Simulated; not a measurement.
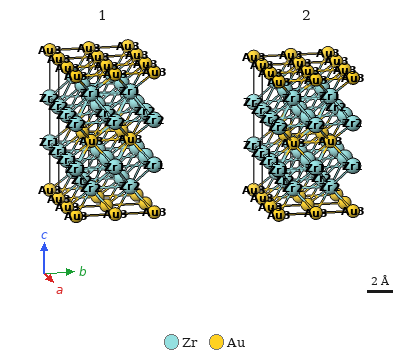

Two geometries of a crystal of Zr2Au (a generated structure, set up in I4/mmm), drawn at one scale. One is the start of a relaxation, the other its converged end. A ball-and-stick model of the conventional cell (2 times the calculation's cell), repeated 3 × 2 × 1 with one cell outlined, seen slightly off an axis. Lengths and directions refer to the drawn axes.

The calculation used an electronic-structure code, DFT, PAW plane waves, PBE. (plane-wave cutoff 420 eV; k-point mesh 6 × 6 × 6; occupations fermi dirac; smearing width 0.1 eV; no spin polarisation; cell and atoms relaxed; at most 40 steps)

**Which of the two is the end point?**

Structure 1 is the relaxed one. The largest moves relative to the cell, 0.006 Å, are those of Zr1 and Zr2. Zr1 goes along −c. Au stays in place. Cell: a = b 3.130 → 3.292 Å (+5.2 %), c 11.243 → 11.801 Å (+5.0 %). Volume +16.1 %. Among the contacts that change: Zr1–Zr1 3.130 → 3.292 Å, Au3–Au3 3.130 → 3.292 Å, Zr1–Au3 2.852 → 3.001 Å, Zr1–Zr2 2.999 → 3.143 Å. The space group stays I4/mmm (No. 139). Over 4 accepted moves (5 points after the start) the energy falls by 0.600 eV per cell of the calculation. Largest force component: 0.21 eV/Å at the start, 0.0019 eV/Å at the end. The pressure goes from 24.58 to 0.00 GPa. The SCF was repeated once at an unchanged geometry on a basis and grid sized afresh for the cell, which shifted the energy by 2.3 meV per cell of the calculation at most. Cost: 13 s on 1 thread of Arm Neoverse V2, with other jobs on the host, peak memory 0.36 GiB.
